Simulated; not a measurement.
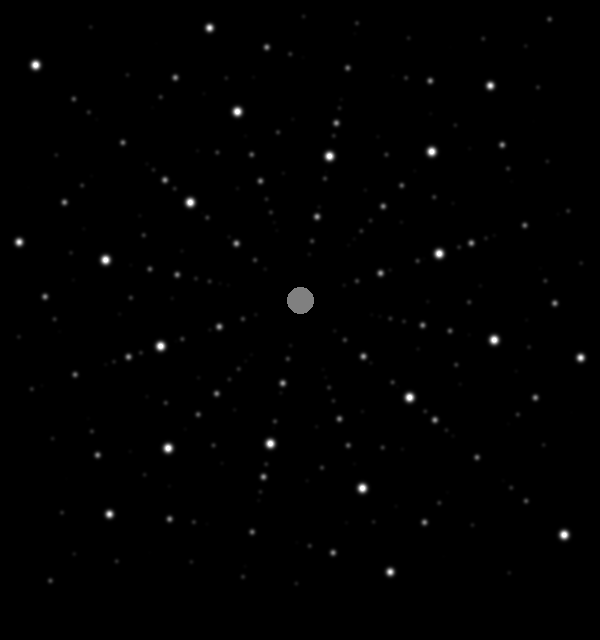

Simulated back-reflection Laue pattern (white X-rays, 0.45 to 2.2 Å, flat plate covering ±45° about the beam, kinematic intensities, seen from the source).

### What symmetry does the pattern show?

6mm: a sixfold axis with mirror lines.

The crystal is Ni, space group P6/mmm (No. 191), a = 3.931 Å, c = 2.364 Å (hexagonal axes). Structure: the geometry relaxed with DFT, PBEsol, plane waves (420 eV) with PAW, scalar-relativistic; the starting structure was generated, so it need not be a known form of this composition.

### Which direction points towards the source?

[001] or one equivalent to it by a rotation of the Laue group. In Laue class 6/mmm no other family of directions with a member of indices 0 and ±1 has this symmetry.

Timing: the PBEsol relaxation behind this (3 atoms in its input) took 17 s (wall time) on 2 threads of Intel Xeon Platinum 8375C (Ice Lake). The host was shared, so the time is rough. The program was a development build.
